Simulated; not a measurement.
## LuFe2Ge2: a changed input and its effect

System: LuFe2Ge2 (I4/mmm, 10 atoms in the cell).
Method of run 1: DFT LDA, scalar-relativistic, plane waves, PAW, spin-polarised.

Text and figures count atoms from 1; the logs count them from 0 in places.

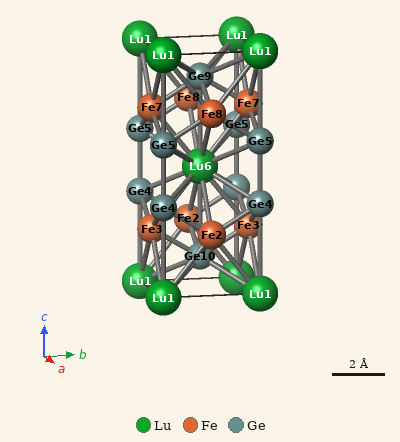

**Figure 1.** The input geometry (ball-and-stick view of the cell of the calculation, seen slightly off an axis; atoms are numbered from 1 in the order of the input).

**The input, run 1**
```yaml
crystal:
  lattice:
    - [3.8941408602, 0.0, 0.0]
    - [0.0, 3.8941408602, 0.0]
    - [0.0, 0.0, 9.6205708964]
  atoms:
    - { symbol: Lu, position: [0.0, 0.0, 0.0] }
    - { symbol: Fe, position: [0.0, 0.5, 0.25], spin: 2.5 }
    - { symbol: Fe, position: [0.5, 0.0, 0.25], spin: 2.5 }
    - { symbol: Ge, position: [0.0, 0.0, 0.3707767399] }
    - { symbol: Ge, position: [0.0, 0.0, 0.6292232601] }
    - { symbol: Lu, position: [0.5, 0.5, 0.5] }
    - { symbol: Fe, position: [0.5, 1.0, 0.75], spin: -2.5 }
    - { symbol: Fe, position: [1.0, 0.5, 0.75], spin: -2.5 }
    - { symbol: Ge, position: [0.5, 0.5, 0.8707767399] }
    - { symbol: Ge, position: [0.5, 0.5, 1.1292232601] }
basis:
  ecutwfc: 420
  ecutrho_ratio: 4
kpoints:
  mp_grid: { grid: [8, 8, 4] }
hamiltonian:
  xc: lda
scf:
  occupations: { method: gaussian, width: 0.05 }
  lower_state_search: "off"
output:
  forces: true
  stress: true
  eigenvalues: true
  populations: true
magnetization:
  spin_polarized: true
```

Command:
```bash
dft run input.yaml --threads 2 --pin off --max-ram 5120MiB --backend cpu --events-out ev --progress --plain --runs-dir out
```

Hardware: 2 threads of Arm Neoverse V1, 24 GiB of memory available, shared host.

**Output, shortened to warnings, some set-up lines, iterations and results (run 1)**
```
Basis set: ecut = 420 eV, 2889 PW (Γ)
Symmetry: 16 space group operations
k-points: 45 of 256
Initial density: superposition of atomic densities (chi_scale 0.1, normalization cell, long waves kept (reshape's long-wave potential 0.00 eV rms))
[...]
SCF iter   1: F=—  HF=-63534.237742 eV  |F-HF|=—  |Δ(HF+E_count)|=         —  Δρ=6.32e-2 (↑6.32e-2 ↓6.32e-2)  dr2=4.48e0  dr2_m=3.80e0  M=0.000 μB ∫|m|=6.617 μB  β_m=0.30  …
SCF iter   2: F=—  HF=-63533.782715 eV  |F-HF|=—  |Δ(HF+E_count)|=   4.55e-1  Δρ=5.13e-2 (↑5.13e-2 ↓5.13e-2)  dr2=2.64e0  dr2_m=3.15e0  M=0.000 μB ∫|m|=5.924 μB  β_m=0.30  …
SCF iter   3: F=—  HF=-63533.732255 eV  |F-HF|=—  |Δ(HF+E_count)|=   5.05e-2  Δρ=4.81e-2 (↑4.81e-2 ↓4.81e-2)  dr2=1.50e0  dr2_m=2.77e0  M=0.000 μB ∫|m|=5.294 μB  β_m=0.30  …
SCF iter   4: F=—  HF=-63533.505197 eV  |F-HF|=—  |Δ(HF+E_count)|=   2.27e-1  Δρ=3.63e-2 (↑3.63e-2 ↓3.62e-2)  dr2=1.59e-1  dr2_m=1.71e0  M=0.000 μB ∫|m|=5.024 μB  β_m=0.30  …
SCF iter   5: F=—  HF=-63533.614813 eV  |F-HF|=—  |Δ(HF+E_count)|=   1.10e-1  Δρ=3.40e-2 (↑3.39e-2 ↓3.40e-2)  dr2=1.09e-1  dr2_m=1.52e0  M=-0.001 μB ∫|m|=4.522 μB  β_m=0.30  …
[... 18 lines ...]
SCF iter  24: F=—  HF=-63534.096536 eV  |F-HF|=—  |Δ(HF+E_count)|=  9.60e-10  Δρ=5.47e-6 (↑5.47e-6 ↓4.18e-6)  dr2=2.02e-7  dr2_m=8.38e-9  M=-0.000 μB ∫|m|=1.295 μB  β_m=0.96  …
SCF iter  25: F=-63534.096536 eV  HF=-63534.096536 eV  |F-HF|=9.13e-8  |Δ(HF+E_count)|=   6.84e-9  Δρ=4.48e-6 (↑2.75e-6 ↓4.48e-6)  dr2=7.77e-8  dr2_m=1.97e-9  M=-0.000 μB …
SCF iter  26: F=-63534.096536 eV  HF=-63534.096536 eV  |F-HF|=7.41e-8  |Δ(HF+E_count)|=   5.07e-9  Δρ=4.75e-6 (↑2.13e-6 ↓4.75e-6)  dr2=7.44e-8  dr2_m=3.07e-9  M=-0.000 μB …
SCF iter  27: F=-63534.096536 eV  HF=-63534.096536 eV  |F-HF|=7.30e-8  |Δ(HF+E_count)|=   9.07e-9  Δρ=2.80e-6 (↑1.48e-6 ↓2.80e-6)  dr2=3.27e-8  dr2_m=1.20e-9  M=-0.000 μB …
SCF 1 converged in 27 iterations: F = -63534.096536 eV  dr2 = 3.27e-8
SCF converged after 27 iterations
Magnetization: -0.0001 μB (84.9999 up, 85.0001 down)
Absolute magnetization: 1.2969 μB (∫|ρ↑−ρ↓|, with the PAW one-centre terms)
Spin contamination: 0.3356 ħ² per cell (⟨S²⟩ above its minimum at these occupations)
Per-site moments (μB) at R_I (Å): [(1.2730231510640833e-6, 1.2462495832583216), (0.2874309386829737, 0.9353104889107277), (0.2874309386829742, 0.9353104889107277), (-0.0068020805072220684, 0.9353104889107278), (0.006805027095615571, 0.935310488910728), (1.2730231498294927e-6, 1.2462495832583218), …
Free energy (F): -63534.096536 eV
Harris-Foulkes:  -63534.096536 eV  (|F-HF|=7.30e-8)
Internal energy: -63534.086564 eV  (E = F + TS)
E sigma→0 (E₀):  -63534.091550 eV
Entropy (-TS):   -0.009972 eV (-0.997 meV/atom)
Fermi energy:    16.779639 eV
--- Per-component energies (eV) ---
  E_band       = -888.930145
  E_kinetic    = 2735.262372
  E_local      = -28985.873097  (includes V_loc(G=0)·N_el)
  E_nonlocal   = 3747.513621
  E_hartree    = 12397.879606
  E_xc         = -1219.494010
  E_vxc        = -1405.326632  (∫ρ·V_xc dr)
  E_paw        = -27261.699624  (= ΣΔE_a)
  E_vpaw       = -1776.273605  (= ΣTr[D̂ρ^β])
  E_aug_tail   = 0.004806  (compensation charges beyond the density's cutoff)
  E_ewald      = -24961.556956
  E_core_change = 13.876717  (= ΣΔE_core)
  E_smearing   = -0.009972  (= −TS)
  E_closure    = -0.000000  (closes the sum)
  Σ components = -63534.096536   (vs F -63534.096536, Δ=0.00e0)
--- Forces (eV/Å), atoms counted from 1 ---
  atom   1  Lu     0.00000000     0.00000000    -0.00010362
  atom   2  Fe     0.00000000     0.00000000     0.00000000
  atom   3  Fe    -0.00000000     0.00000000    -0.00000000
  atom   4  Ge    -0.00000000     0.00000000     0.05403598
  atom   5  Ge     0.00000000     0.00000000    -0.05398554
  atom   6  Lu    -0.00000000     0.00000000     0.00010362
  atom   7  Fe     0.00000000     0.00000000     0.00000000
  atom   8  Fe    -0.00000000     0.00000000     0.00000000
  atom   9  Ge    -0.00000000     0.00000000     0.05398554
  atom  10  Ge     0.00000000     0.00000000    -0.05403598
  max |Σ_I F_I| component: 2.78e-17 eV/Å
--- Stress (GPa, compression-positive) ---
       -0.038549      -0.000000      -0.000000
       -0.000000      -0.038549       0.000000
       -0.000000       0.000000       0.369444
  P = ⅓ Tr σ = 0.0974 GPa (0.974 kbar)
--- Löwdin populations: 10 sites ---
  site symbol       q [e]    m [muB]
     0     Lu     24.7412     0.0000
     1     Fe     15.6830     0.3058
     2     Fe     15.6830     0.3058
[...]
```

For run 2 the input was changed thus:
```diff
-    - { symbol: Fe, position: [0.5, 1.0, 0.75], spin: -2.5 }
-    - { symbol: Fe, position: [1.0, 0.5, 0.75], spin: -2.5 }
+    - { symbol: Fe, position: [0.5, 1.0, 0.75], spin: 2.5 }
+    - { symbol: Fe, position: [1.0, 0.5, 0.75], spin: 2.5 }
```

Predict how the results change.

With the same functional and potentials, run 2 lies 0.16 meV per atom higher. The net moment of the cell goes from 0.00 to 0.98 μB. The largest force goes from 0.054 to 0.024 eV/Å. The SCF takes 24 iterations against 27.

**Output, shortened to warnings, some set-up lines, iterations and results (run 2)**
```
Basis set: ecut = 420 eV, 2889 PW (Γ)
Symmetry: 32 space group operations
k-points: 45 of 256
Initial density: superposition of atomic densities (chi_scale 0.1, normalization cell, long waves kept (reshape's long-wave potential 0.00 eV rms))
[...]
SCF iter   1: F=—  HF=-63534.202146 eV  |F-HF|=—  |Δ(HF+E_count)|=         —  Δρ=8.09e-2 (↑8.09e-2 ↓3.87e-2)  dr2=4.51e0  dr2_m=3.79e0  M=5.651 μB ∫|m|=6.707 μB  β_m=0.30  …
SCF iter   2: F=—  HF=-63533.751962 eV  |F-HF|=—  |Δ(HF+E_count)|=   4.50e-1  Δρ=5.06e-2 (↑5.06e-2 ↓5.04e-2)  dr2=2.77e0  dr2_m=3.04e0  M=4.950 μB ∫|m|=6.035 μB  β_m=0.30  …
SCF iter   3: F=—  HF=-63533.685715 eV  |F-HF|=—  |Δ(HF+E_count)|=   6.62e-2  Δρ=5.26e-2 (↑5.26e-2 ↓3.85e-2)  dr2=1.45e0  dr2_m=2.51e0  M=4.407 μB ∫|m|=5.501 μB  β_m=0.30  …
SCF iter   4: F=—  HF=-63533.451648 eV  |F-HF|=—  |Δ(HF+E_count)|=   2.34e-1  Δρ=3.85e-2 (↑3.15e-2 ↓3.85e-2)  dr2=1.48e-1  dr2_m=1.62e0  M=4.159 μB ∫|m|=5.199 μB  β_m=0.30  …
SCF iter   5: F=—  HF=-63533.560093 eV  |F-HF|=—  |Δ(HF+E_count)|=   1.08e-1  Δρ=3.68e-2 (↑3.21e-2 ↓3.68e-2)  dr2=1.01e-1  dr2_m=1.58e0  M=3.581 μB ∫|m|=4.634 μB  β_m=0.30  …
[... 15 lines ...]
SCF iter  21: F=—  HF=-63534.094916 eV  |F-HF|=—  |Δ(HF+E_count)|=   7.04e-7  Δρ=1.12e-5 (↑9.78e-6 ↓1.12e-5)  dr2=3.78e-7  dr2_m=1.04e-7  M=0.977 μB ∫|m|=1.130 μB  β_m=0.83  …
SCF iter  22: F=—  HF=-63534.094916 eV  |F-HF|=—  |Δ(HF+E_count)|=   6.68e-8  Δρ=1.33e-5 (↑1.26e-5 ↓1.33e-5)  dr2=1.17e-6  dr2_m=1.71e-9  M=0.978 μB ∫|m|=1.131 μB  β_m=0.73  …
SCF iter  23: F=-63534.094916 eV  HF=-63534.094916 eV  |F-HF|=6.98e-8  |Δ(HF+E_count)|=   1.06e-7  Δρ=4.30e-6 (↑4.30e-6 ↓3.68e-6)  dr2=7.40e-8  dr2_m=5.22e-10  M=0.978 μB …
SCF iter  24: F=-63534.094916 eV  HF=-63534.094916 eV  |F-HF|=4.07e-10  |Δ(HF+E_count)|=   1.20e-8  Δρ=5.69e-7 (↑5.21e-7 ↓5.69e-7)  dr2=1.10e-9  dr2_m=2.48e-10  M=0.978 μB …
SCF 1 converged in 24 iterations: F = -63534.094916 eV  dr2 = 1.10e-9
SCF converged after 24 iterations
an eigenvalue changed by more than its tolerance at an iteration that met the thresholds in force, so the SCF went on 1 time: the last check found none over its tolerance
Magnetization: 0.9778 μB (85.4889 up, 84.5111 down)
Absolute magnetization: 1.1328 μB (∫|ρ↑−ρ↓|, with the PAW one-centre terms)
Spin contamination: 0.0090 ħ² per cell (⟨S²⟩ above its minimum at these occupations)
Per-site moments (μB) at R_I (Å): [(-0.004365675934314527, 1.2462495832583216), (0.24709537772788967, 0.9353104889107277), (0.24709537772789, 0.9353104889107277), (-0.0068820621681625095, 0.9353104889107278), (-0.006882062168162643, 0.935310488910728), (-0.004365675934314767, 1.2462495832583218), …
Free energy (F): -63534.094916 eV
Harris-Foulkes:  -63534.094916 eV  (|F-HF|=4.07e-10)
Internal energy: -63534.084720 eV  (E = F + TS)
E sigma→0 (E₀):  -63534.089818 eV
Entropy (-TS):   -0.010196 eV (-1.020 meV/atom)
Fermi energy:    16.784542 eV
--- Per-component energies (eV) ---
  E_band       = -888.573001
  E_kinetic    = 2735.374698
  E_local      = -28986.326548  (includes V_loc(G=0)·N_el)
  E_nonlocal   = 3747.517538
  E_hartree    = 12398.253604
  E_xc         = -1219.500813
  E_vxc        = -1405.335234  (∫ρ·V_xc dr)
  E_paw        = -27261.727766  (= ΣΔE_a)
  E_vpaw       = -1776.314080  (= ΣTr[D̂ρ^β])
  E_aug_tail   = 0.004806  (compensation charges beyond the density's cutoff)
  E_ewald      = -24961.556956
  E_core_change = 13.876717  (= ΣΔE_core)
  E_smearing   = -0.010196  (= −TS)
  E_closure    = -0.000000  (closes the sum)
  Σ components = -63534.094916   (vs F -63534.094916, Δ=0.00e0)
--- Forces (eV/Å), atoms counted from 1 ---
  atom   1  Lu    -0.00000000    -0.00000000    -0.00000000
  atom   2  Fe     0.00000000     0.00000000     0.00000000
  atom   3  Fe    -0.00000000    -0.00000000    -0.00000000
  atom   4  Ge    -0.00000000     0.00000000     0.02377447
  atom   5  Ge     0.00000000    -0.00000000    -0.02377447
  atom   6  Lu    -0.00000000    -0.00000000    -0.00000000
  atom   7  Fe     0.00000000     0.00000000     0.00000000
  atom   8  Fe    -0.00000000    -0.00000000    -0.00000000
  atom   9  Ge    -0.00000000     0.00000000     0.02377447
  atom  10  Ge     0.00000000    -0.00000000    -0.02377447
  max |Σ_I F_I| component: 2.43e-17 eV/Å
--- Stress (GPa, compression-positive) ---
        0.022119      -0.000000      -0.000000
       -0.000000       0.022119       0.000000
       -0.000000       0.000000       0.189486
  P = ⅓ Tr σ = 0.0779 GPa (0.779 kbar)
[...]
```

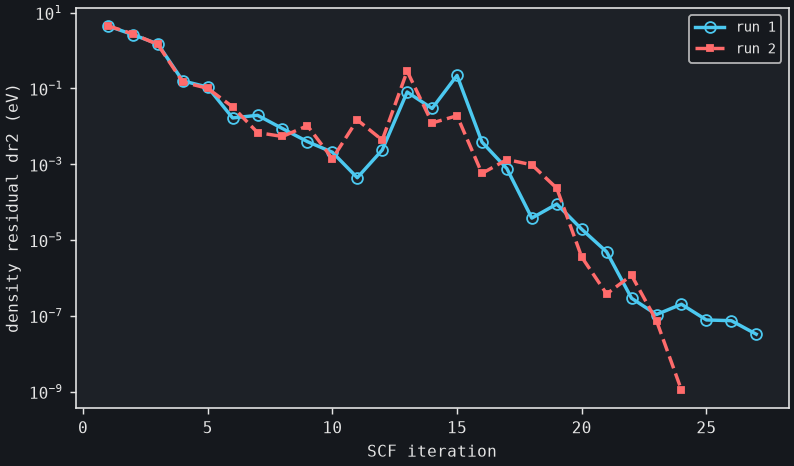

**Figure 2.** Convergence of the two runs: density residual dr2 against the SCF iteration. Run 1 takes 27 iterations in all, and run 2 takes 24.

**The two runs side by side**

| quantity | run 1 | run 2 |
| --- | --- | --- |
| outcome | converged | converged |
| free energy per atom (eV) | −6353.4097 | −6353.4095 |
| energy per atom, smearing taken to zero (eV) | −6353.4092 | −6353.4090 |
| gap on the mesh (eV) | 0.00 | 0.00 |
| net moment of the cell (μB) | 0.00 | 0.98 |
| absolute moment of the cell (μB) | 1.30 | 1.13 |
| pressure (GPa) | 0.10 | 0.08 |
| largest force (eV/Å) | 0.054 | 0.024 |
| SCF iterations | 27 | 24 |
| irreducible k-points | 45 | 45 |
| plane waves at Γ | 2889 | 2889 |
| wall time (shared host) | 3.1 min | 2.7 min |
